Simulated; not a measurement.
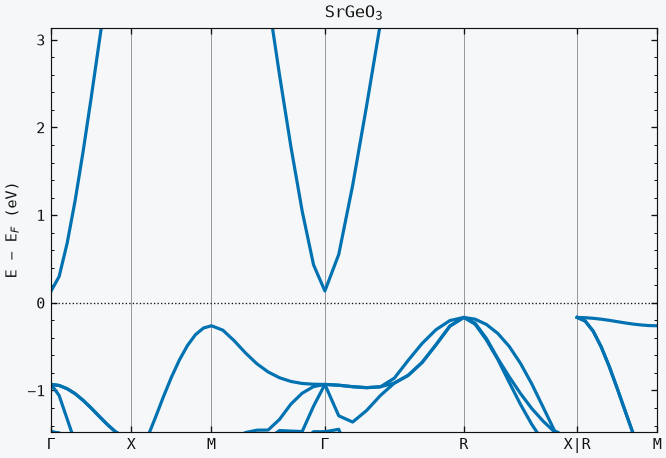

Band structure. Energies are counted from the Fermi level.

What lattice type does the k path imply?

A simple cubic lattice: the path Γ–X–M–Γ–R–X|R–M runs through the special points of its Brillouin zone.

Calculation on cubic perovskite-type SrGeO$_{3}$, space group Pm-3m (No. 221), 5 atoms in the cell, relaxed with r2SCAN; cubic a = 3.803 Å.

Level of theory: PBE, built-in PAW set, no spin polarisation, no spin-orbit coupling, 6×6×6 k mesh, 420 eV cutoff.

Read off the fundamental gap and say whether it is direct.

The bands leave a gap. The gap along this path is 0.30 eV and indirect, from the valence-band top at R to the conduction-band bottom at Γ; the smallest direct gap is 1.07 eV, at Γ. At M the top valence band lies only 0.10 eV lower.

LDA, GGA and most meta-GGA functionals understate gaps. The cell is at 7 GPa in this functional. The cell was built by a generator and needn't be a form met in nature.

Cost: the PBE band structure behind this (5 atoms in its input) took 1.5 s of wall time on 2 threads of AMD EPYC 7R13 (Zen 3), with a peak memory of 0.54 GiB. The host was shared, and the program was a development build.
